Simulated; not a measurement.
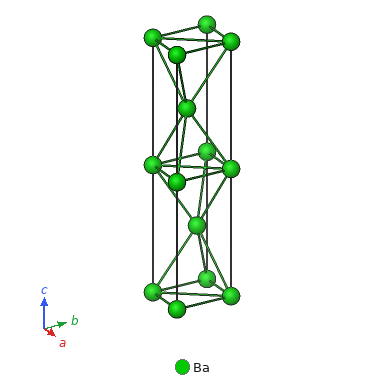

System: Ba, space group P6_3/mmc (No. 194). The picture shows the conventional cell.

Structure:
```
CELL_PARAMETERS angstrom
4.35597 0.00000 0.00000
-2.17798 3.77238 0.00000
0.00000 0.00000 14.21552
ATOMIC_POSITIONS crystal
Ba 0.00000 0.00000 0.00000
Ba 0.00000 0.00000 0.50000
Ba 0.33333 0.66667 0.25000
Ba 0.66667 0.33333 0.75000
```

Computed with an electronic-structure code: plane-wave DFT, scalar-relativistic PAW made under PBE with cores redone for the functional, no dispersion; the given relaxed cell is scaled uniformly, energy at zero smearing counts from the unscaled cell, pressure at the given Fermi-Dirac smearing is positive in compression. Level: PBEsol, no spin polarisation.

- wave cutoff: 420 eV
- smearing width: 0.1 eV
- k mesh: 10×10×3

V(given) is 58.40 Å³/atom; the printed pressures vanish at a volume slightly off the minimum of the energy fit, as a finite basis (Pulay stress) and smearing make them.

Predict the energy change per atom and pressure against V/V(given). The V/V(given) takes the values 0.88, 0.92, 0.96, 1.00, 1.04, 1.08, 1.12.

A third-order Birch–Murnaghan fit gives V0 = 58.39 Å³/atom, B0 = 8.23 GPa. The energy change per atom is 24.63 meV at V/V(given) 0.88 and 18.99 meV at 1.12; the lowest computed point is at V/V(given) 1.00 (0.00 meV). The pressure falls from 1.25 GPa at V/V(given) 0.88 to −0.80 GPa at 1.12, and changes sign near 1.00.

```
V/V(given)  energy change per atom (meV)  pressure (GPa)
      0.88                         24.63            1.25
      0.92                         10.39            0.79
      0.96                          2.47            0.38
      1.00                          0.00            0.03
      1.04                          2.29           -0.28
      1.08                          8.78           -0.56
      1.12                         18.99           -0.80
```

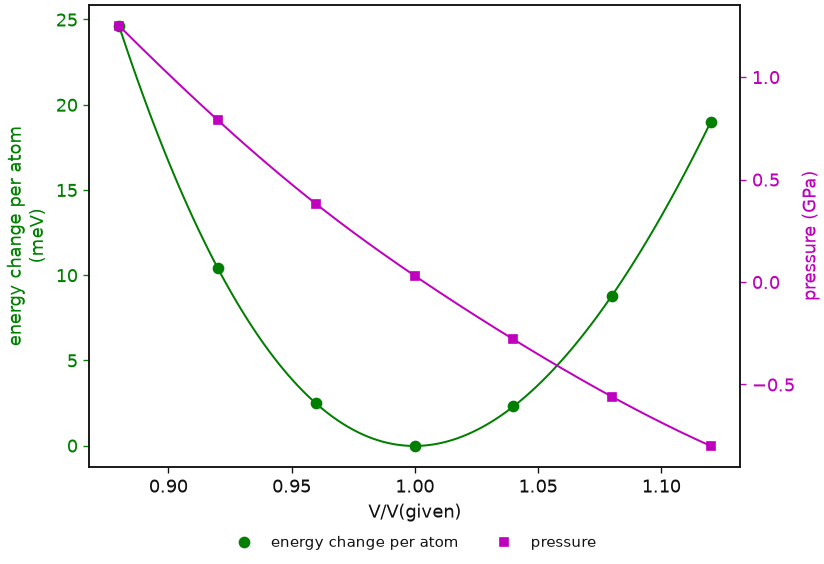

Timing: 7 timed runs behind this (PBEsol equation of state; inputs of 4 atoms) needed 5.9 to 11 s of wall time each (median 8.1 s), on 2 threads of Arm Neoverse V1. The hosts were shared, so the times are rough. The program was a development build.
